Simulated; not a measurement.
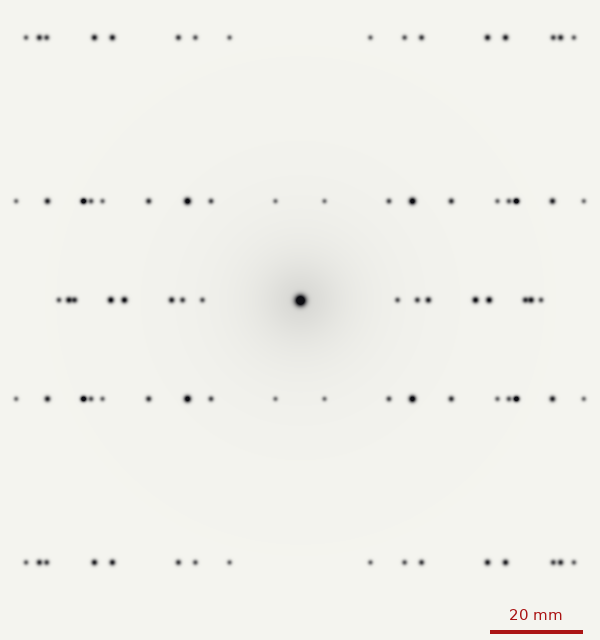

Simulated X-ray rotation photograph: Cu Kα radiation (λ = 1.5418 Å), cylindrical film of radius 57.3 mm unrolled, rotation axis vertical and normal to the beam, kinematic intensities without Lorentz or polarisation factors, the film spanning ±63° about the beam; spots down to d = 1.35 Å.

Measure the layer lines and find the identity period along the axis.

The first layer line lies 21.7 mm from the equator, so tan ν = 0.379, sin ν = 0.355 and the period is λ/sin ν = 4.35 Å. Further lines follow at 57.6 mm.

The crystal is LaSi2, space group I4_1/amd (No. 141), a = 4.35 Å, c = 13.83 Å. Structure: coordinates from a relaxation with DFT, PAW plane waves, pbe; the starting structure was generated, so it need not be a known form of this composition.

About which axis was it rotated?

About [100] (or an equivalent direction), whose length in the conventional cell is 4.348 Å.

The run behind this (6 atoms in its input) took 61 s on 2 threads of Intel Xeon Platinum 8488C (Sapphire Rapids). The command was `dft run input.yaml --threads 2 --pin off --max-ram 3584MiB --backend cpu --events-out ev --progress --plain --runs-dir out`. The host was shared, and the program was a development build.
